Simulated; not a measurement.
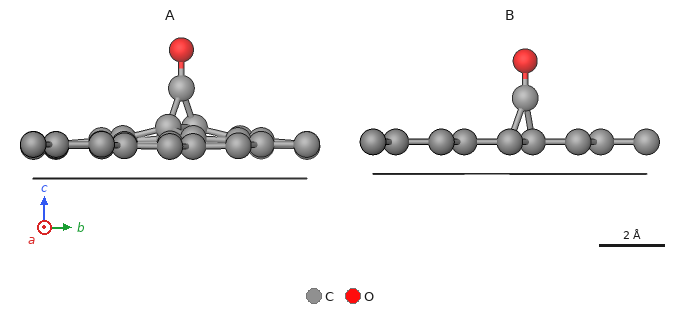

Two geometries of a slab of composition C$_{33}$O, drawn at one scale. One is the start of a relaxation, the other its converged end. Style: ball-and-stick. Shown: the cell of the calculation, outlined in the plane, without the vacuum (origin shifted), along the a axis.

The calculation used DFT PBE-D3(BJ), scalar-relativistic, plane waves, PAW. (plane-wave cutoff 420 eV; k-point mesh 2 × 2 × 1; occupations gaussian; smearing width 0.05 eV; no spin polarisation; atoms relaxed in a fixed cell; force threshold 0.03 eV/Å; at most 60 steps)

### Which of the two is the end point?

Structure A is the relaxed one. It is CO on graphene monolayer, set down by a guess. The run was meant to prepare an end point of a later path (molecule hop) calculation, from a guessed geometry; whether the relaxed structure still is that end point isn't judged here. Over 10 accepted moves (13 points after the start) the energy falls by 1.353 eV per cell of the calculation. Largest force component: 2.7 eV/Å at the start, 0.022 eV/Å at the end. The line search rejected the trial steps at points 4, 6 of the run, counted from 0. 1 step only repeated the SCF at the same geometry. A C atom moves most relative to the structure's centre: 0.47 Å at 13° to the normal (+c side). Largest moves by element: C 0.47 Å, O 0.38 Å. The cell doesn't change. Some distances before and after: C–C 1.424 → 1.638 Å, C–C 1.566 → 1.470 Å, C–C 1.539 → 1.469 Å, C–C 1.424 → 1.465 Å. Bond angles that change, for instance: C–C–C 97.5° → 116.4°, C–C–C 98.5° → 116.2°, C–C–C 108.2° → 116.2°.

Run time: the PBE-D3(BJ) relaxation behind this (34 atoms in its input) took 3.4 min of wall time on 2 threads of Arm Neoverse V1, with a peak memory of 1.8 GiB. The command was `dft run input.yaml --threads 2 --pin off --max-ram 5120MiB --backend cpu --events-out ev --progress --plain --runs-dir out`. The host was shared, and the program was a development build.
